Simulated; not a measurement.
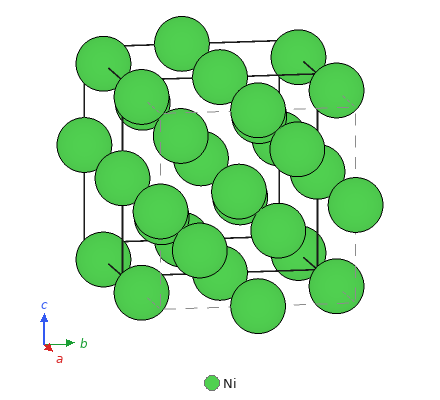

Ni (Fd-3m, No. 227): the end point of a relaxation with DFT, revPBE, plane waves (420 eV) with PAW, scalar-relativistic; the starting structure was generated, so it need not be a known form of this composition.

Space group Fd-3m:1 (No. 227). a = 5.146 Å, b = 5.146 Å, c = 5.146 Å, α = 90.00°, β = 90.00°, γ = 90.00°
| atom | site | symmetry | x | y | z |
| --- | --- | --- | --- | --- | --- |
| Ni | 8b | -43m | 0.2500 | 0.2500 | 0.7500 |

What will a HAADF-like image along [110] show? Simulated incoherent Z contrast: every atom adds Z^1.7 spread by a probe of 0.70 Å full width; channelling and multiple scattering are left out. The probe carries 25 % of its weight in a tail 2.5 times as wide.

The columns repeat on a centred rectangular net of 3.64 × 5.15 Å (plane group c2mm). All columns are alike (Ni). The shortest distance between visible columns is 1.29 Å in projection. Along the beam the structure repeats every 3.64 Å (by the cell; the image doesn't show it).

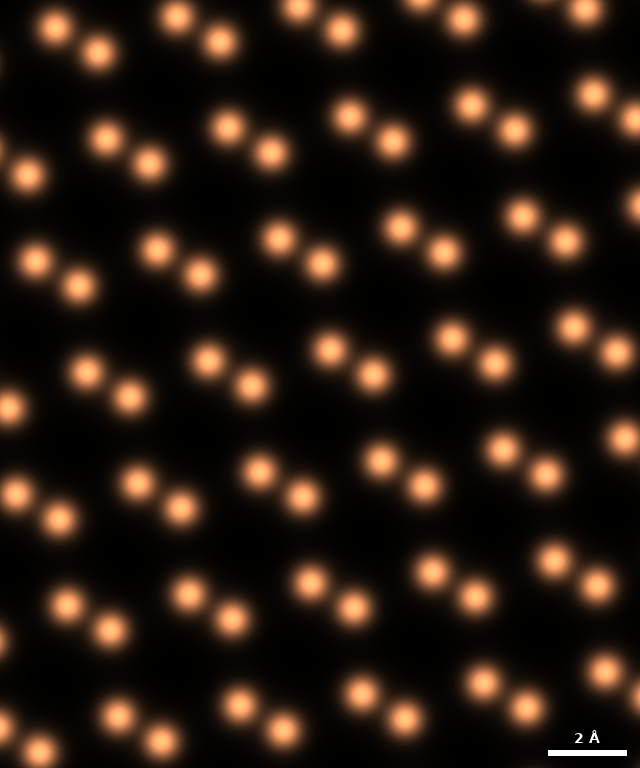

The simulated image.

The revPBE relaxation behind this (2 atoms in its input) took 19 s (wall time) on 2 threads of Arm Neoverse V1. The host was shared, and the program was a development build.
